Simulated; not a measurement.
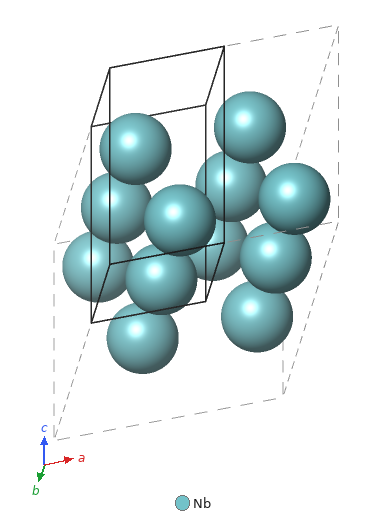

View from a general direction, drawn as a spheres-only model. The structure is repeated 2×3×1 times; solid lines mark one conventional unit cell.

Nb, space group P6_3/mmc (No. 194), a = 2.87 Å, b = 2.87 Å, c = 5.24 Å, α = 90.00°, β = 90.00°, γ = 120.00°.

Run with DFT PBE, spin-orbit coupling, plane waves, PAW and these settings: a kinetic-energy cutoff of 600 eV, 16×16×8 k-mesh, Gaussian smearing of 0.05 eV, no moments seeded, so the run stays non-magnetic, spinor wavefunctions.

Question: How large a gap does the method give, if there is one?

Answer: No gap: in this calculation bands cross the Fermi level.

Question: How far is the cell from zero pressure?

Answer: The computed pressure is 0.1 GPa, close to zero.

Starting structure: a structure type filled with this element by a generator (whether the element takes this form wasn't checked). Earlier steps of the study may have refined or changed the cell and positions. A calculation with the program used it as input.

Timing: the run behind this (2 atoms in its input, 2 SCF iterations) took 2.1 min on 4 threads (processor not recorded). The program was a development build.
